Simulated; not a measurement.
```
Ti O
1.0
     2.98950    0.00000    0.00000
    -1.49475    2.58898    0.00000
     0.00000    0.00000   28.68269
Ti O
1 2
Cartesian
  0.0000 1.7260 9.0001
  1.4948 0.8630 9.9647
  0.0000 0.0000 8.0352
```

Computed without spin polarisation.

Computed with an electronic-structure code, DFT PBE, scalar-relativistic, plane waves, PAW.

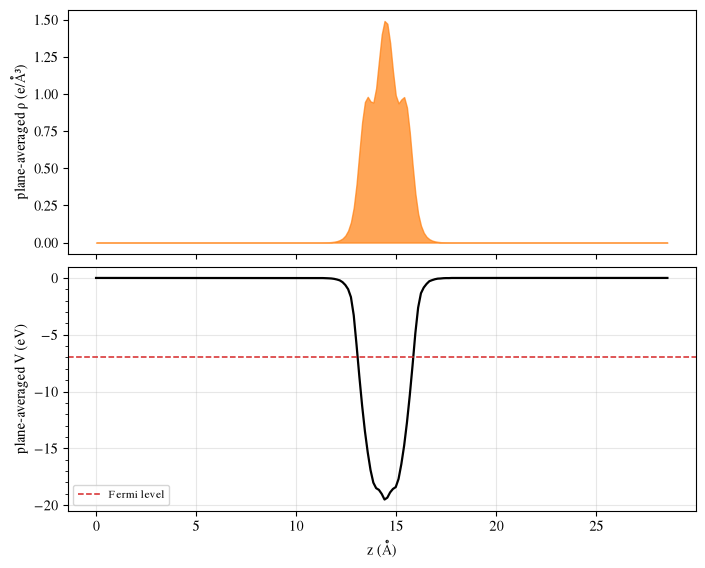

TiO2 (slab). Plane average of the electrostatic potential (local pseudopotential plus Hartree) felt by an electron and of the valence pseudo-density across the slab.

Core electrons are frozen (PAW), and the valence fields are smoothed inside the atomic spheres.

How far above the Fermi level of the calculation is the vacuum level?

6.9 eV. The slab has a gap, so where the Fermi level lies in it, or at its edge, is a convention, and this isn't a work function in the metallic sense.

How thick is the slab, and how wide the vacuum?

The outermost nuclei are 1.9 Å apart, in 3 atomic planes; the rest of the cell's height, 26.8 Å, is vacuum.

Cost: a run of the PBE cell relaxation behind this (3 atoms in its input) needed 1.3 s (wall time) on 4 threads of AMD EPYC 9R45 (Zen 5), with a peak memory of 0.58 GiB. The host was shared, and the program was a development build.
